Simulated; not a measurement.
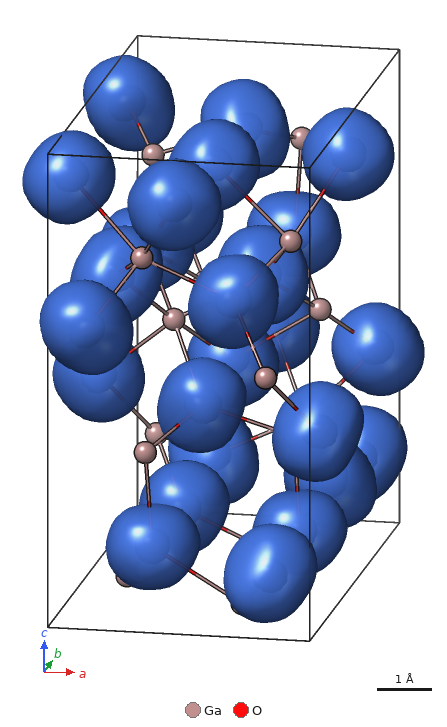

Figure. Ga2O3. Isosurface of the ELF at 0.65 (blue), seen slightly off an axis. Core shells and regions of very low density are left out. Sticks mark near contacts.

Space group Pna2₁.

Theory: DFT LDA, scalar-relativistic, plane waves, PAW.

Input

```
crystal:
  lattice:
    - [5.1172044878, 0.0, 0.0]
    - [0.0, 8.8015863341, 0.0]
    - [0.0, 0.0, 9.4150674825]
  atoms:
    - { symbol: Ga, position: [0.1878618313, 0.3381323553, 0.0299685396] }
    - { symbol: Ga, position: [0.8121381687, 0.6618676447, 0.5299685396] }
    - { symbol: Ga, position: [0.3121381687, 0.8381323553, 0.5299685396] }
    - { symbol: Ga, position: [0.6878618313, 0.1618676447, 0.0299685396] }
    - { symbol: Ga, position: [0.6787026808, 0.5322667451, 0.0431780545] }
    - { symbol: Ga, position: [0.3212973192, 0.4677332549, 0.5431780545] }
    - { symbol: Ga, position: [0.8212973192, 0.0322667451, 0.5431780545] }
    - { symbol: Ga, position: [0.1787026808, 0.9677332549, 0.0431780545] }
    - { symbol: Ga, position: [0.1917299977, 0.6501927618, 0.2514157393] }
    - { symbol: Ga, position: [0.8082700023, 0.3498072382, 0.7514157393] }
    - { symbol: Ga, position: [0.3082700023, 0.1501927618, 0.7514157393] }
    - { symbol: Ga, position: [0.6917299977, 0.8498072382, 0.2514157393] }
    - { symbol: Ga, position: [0.1771511658, 0.6522999449, 0.8407868974] }
    - { symbol: Ga, position: [0.8228488342, 0.3477000551, 0.3407868974] }
    - { symbol: Ga, position: [0.3228488342, 0.1522999449, 0.3407868974] }
    - { symbol: Ga, position: [0.6771511658, 0.8477000551, 0.8407868974] }
    - { symbol: O, position: [0.3494298933, 0.4981720874, 0.1347291967] }
    - { symbol: O, position: [0.6505701067, 0.5018279126, 0.6347291967] }
    - { symbol: O, position: [0.1505701067, 0.9981720874, 0.6347291967] }
    - { symbol: O, position: [0.8494298933, 0.0018279126, 0.1347291967] }
    - { symbol: O, position: [0.9771614977, 0.488608675, 0.9059127781] }
    - { symbol: O, position: [0.0228385023, 0.511391325, 0.4059127781] }
    - { symbol: O, position: [0.5228385023, 0.988608675, 0.4059127781] }
    - { symbol: O, position: [0.4771614977, 0.011391325, 0.9059127781] }
    - { symbol: O, position: [0.3473423528, 0.1585641278, 0.1413623277] }
    - { symbol: O, position: [0.6526576472, 0.8414358722, 0.6413623277] }
    - { symbol: O, position: [0.1526576472, 0.6585641278, 0.6413623277] }
    - { symbol: O, position: [0.8473423528, 0.3414358722, 0.1413623277] }
    - { symbol: O, position: [0.8487589184, 0.6711683091, 0.1682992871] }
    - { symbol: O, position: [0.1512410816, 0.3288316909, 0.6682992871] }
    - { symbol: O, position: [0.6512410816, 0.1711683091, 0.6682992871] }
    - { symbol: O, position: [0.3487589184, 0.8288316909, 0.1682992871] }
    - { symbol: O, position: [-0.0296653796, 0.824286439, 0.4130805207] }
    - { symbol: O, position: [0.0296653796, 0.175713561, 0.9130805207] }
    - { symbol: O, position: [0.5296653796, 0.324286439, 0.9130805207] }
    - { symbol: O, position: [0.4703346204, 0.675713561, 0.4130805207] }
    - { symbol: O, position: [0.51922733, 0.6675705638, 0.9005666589] }
    - { symbol: O, position: [0.48077267, 0.3324294362, 0.4005666589] }
    - { symbol: O, position: [0.98077267, 0.1675705638, 0.4005666589] }
    - { symbol: O, position: [0.01922733, 0.8324294362, 0.9005666589] }
basis:
  ecutwfc: 420
kpoints:
  mp_grid: { grid: [6, 4, 4] }
hamiltonian:
  xc: lda
scf:
  occupations: { method: gaussian, width: 0.02 }
output:
  forces: true
  stress: true
  eigenvalues: true
  write_density: true
  write_potential: true
  elf: true
  volumetric_format: npy
relax:
  adjacent_minimum: "off"
  f_tol: 0.005
  max_steps: 50
  cell: { stress_tol: 0.05 }
```

Run with:

```sh
dft run input.yaml --threads 8 --pin off --max-ram 22528MiB --backend cpu --events-out ev --progress --plain --runs-dir out
```

Below, planes, directions and counts refer to the conventional cell (a = 5.01 Å, b = 8.60 Å, c = 9.19 Å, α = 90.00°, β = 90.00°, γ = 90.00°).

The fields are those of the relaxed geometry.

### What do the ELF domains correspond to?

The surface consists of 24 regions wrapped around O (the valence shell of each), counted in one cell of 40 atoms. Regions shared between cells count once.

Values along some short contacts:
Ga–O (1.81 Å): the ELF peaks at about 0.80 in the valence shell of O, 0.6 Å from its nucleus, and is about 0.40 at the midpoint. Ga–O (1.87 Å): the ELF peaks at about 0.80 in the valence shell of O, 0.6 Å from its nucleus, and is about 0.40 at the midpoint.

Timing: a run of the LDA cell relaxation behind this (40 atoms in its input) took 14 min (wall time) on 8 threads of Arm Neoverse V1, with a peak memory of 4.8 GiB. The host was shared with other jobs. The program was a development build.
